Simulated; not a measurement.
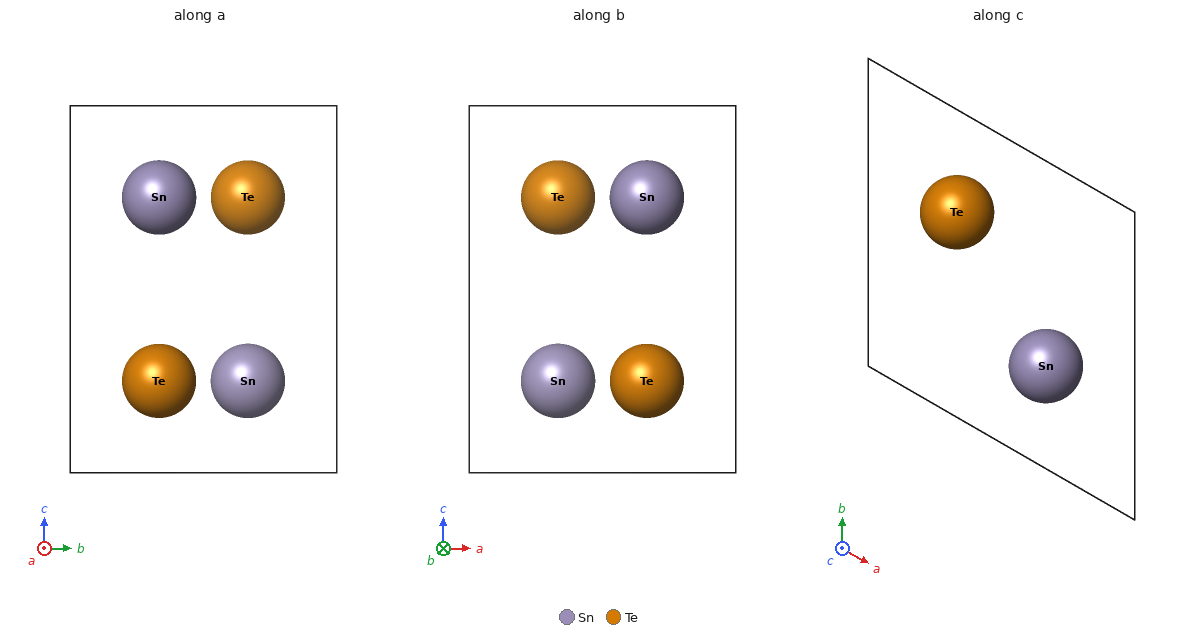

A spheres-only rendering, viewed along the a axis, along the b axis and along the c axis. The edges of the conventional unit cell are marked.

Lattice parameters: a = 5.3879 Å, b = 5.3879 Å, c = 6.4239 Å, α = 90.000°, β = 90.000°, γ = 120.000°.

**Set out the cell and atoms as a CIF in P1 with every atom of the cell.**

```cif
data_structure
_symmetry_space_group_name_H-M 'P 1'
_symmetry_Int_Tables_number 1
_cell_length_a 5.3879
_cell_length_b 5.3879
_cell_length_c 6.4239
_cell_angle_alpha 90.000
_cell_angle_beta 90.000
_cell_angle_gamma 120.000
_cell_volume 161.50
loop_
_atom_site_label
_atom_site_type_symbol
_atom_site_fract_x
_atom_site_fract_y
_atom_site_fract_z
_atom_site_occupancy
Sn1 Sn 0.3333 0.6667 0.2500 1
Sn2 Sn 0.6667 0.3333 0.7500 1
Te1 Te 0.6667 0.3333 0.2500 1
Te2 Te 0.3333 0.6667 0.7500 1
```

The cell started as a structure type filled with these elements by a generator (whether the compound takes this form wasn't checked). The geometry was optimised with the program, DFT, r2SCAN, plane waves, PAW.

Run time: the r2SCAN relaxation behind this (4 atoms in its input) took 33 s on 2 threads (processor not recorded). The program was a development build.
